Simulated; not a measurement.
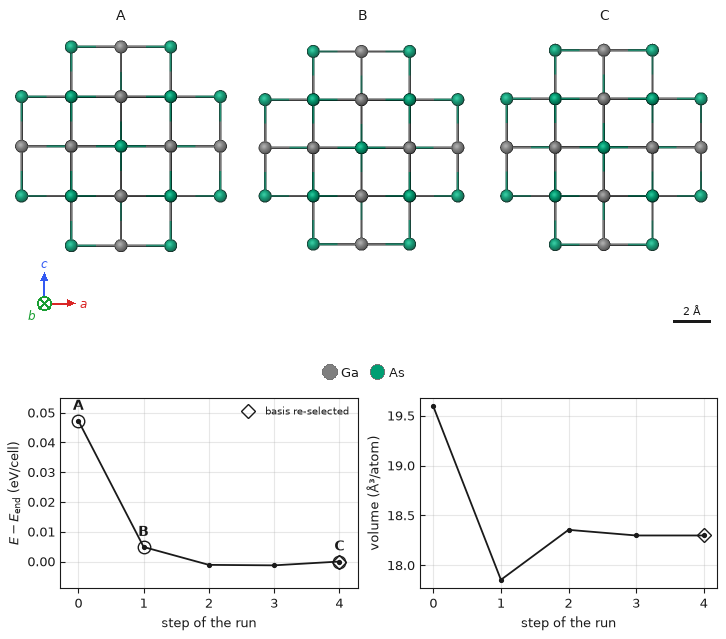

Frames of a relaxation of solid GaAs (a generated structure, set up in Fm-3m), marked on the history of the run. Style: ball-and-stick. Shown: the conventional cell (4 times the calculation's cell), along the b axis. Lengths and directions refer to the drawn axes.

The run lets cell and atoms move.

Computed with Kohn-Sham DFT of a periodic cell, PBEsol0, built-in PAW.

Input
```yaml
crystal:
  lattice:
    - [0.0, 2.69589, 2.69589]
    - [2.69589, 0.0, 2.69589]
    - [2.69589, 2.69589, 0.0]
  atoms:
    - { symbol: Ga, position: [0.0, 0.0, 0.0] }
    - { symbol: As, position: [0.5, 0.5, 0.5] }
hamiltonian:
  xc: { exchange: pbesol, correlation: pbesol, exx: { coeff: 0.25 } }
  pseudopotentials: { kind: paw }
kpoints:
  mp_grid: { grid: [5, 5, 5] }
scf:
  occupations: { method: fermi_dirac, width: 0.05 }
output:
  forces: true
  stress: true
  eigenvalues: true
relax:
  f_tol: 0.01
  max_steps: 40
  cell: { stress_tol: 0.05 }
```

Question: What happens along the run?

Answer: The energy falls by 47.3 meV per cell of the calculation in 3 accepted moves (4 points after the start). All forces vanish by symmetry, so only the cell relaxes. The pressure goes from −5.49 to 0.00 GPa. The SCF was repeated once at an unchanged geometry on a basis and grid sized afresh for the cell, which shifted the energy by 1.3 meV per cell of the calculation at most. The atoms keep their places relative to the cell (all moves are under 0.005 Å). The volume changes by −6.6 %, with a = b = c 5.392 → 5.270 Å (−2.3 %). Some distances before and after: As–Ga 2.696 → 2.635 Å. The space group stays Fm-3m (No. 225). Cost: 48 s on 1 × NVIDIA H100 80GB HBM3 with 2 threads of AMD EPYC 7R13 Processor (Zen 3), on a shared host, peak memory 1.8 GiB. Energy changes below include the shifts from bases selected anew. From step 0 to 1: volume −8.9 %, energy −42.4 meV per cell of the calculation. From step 1 to 4: volume +2.5 %, energy −4.9 meV per cell of the calculation.

```json
{"step": "0", "E − E(0), meV/atom": "0.00", "pressure, GPa": "-5.49", "volume, Å³/atom": "19.593", "note": ""}
{"step": "1", "E − E(0), meV/atom": "-21.19", "pressure, GPa": "2.44", "volume, Å³/atom": "17.855", "note": ""}
{"step": "2", "E − E(0), meV/atom": "-24.19", "pressure, GPa": "-0.29", "volume, Å³/atom": "18.356", "note": ""}
{"step": "3", "E − E(0), meV/atom": "-24.27", "pressure, GPa": "-0.01", "volume, Å³/atom": "18.299", "note": ""}
{"step": "4", "E − E(0), meV/atom": "-23.63", "pressure, GPa": "0.00", "volume, Å³/atom": "18.299", "note": "same geometry, new basis"}
```
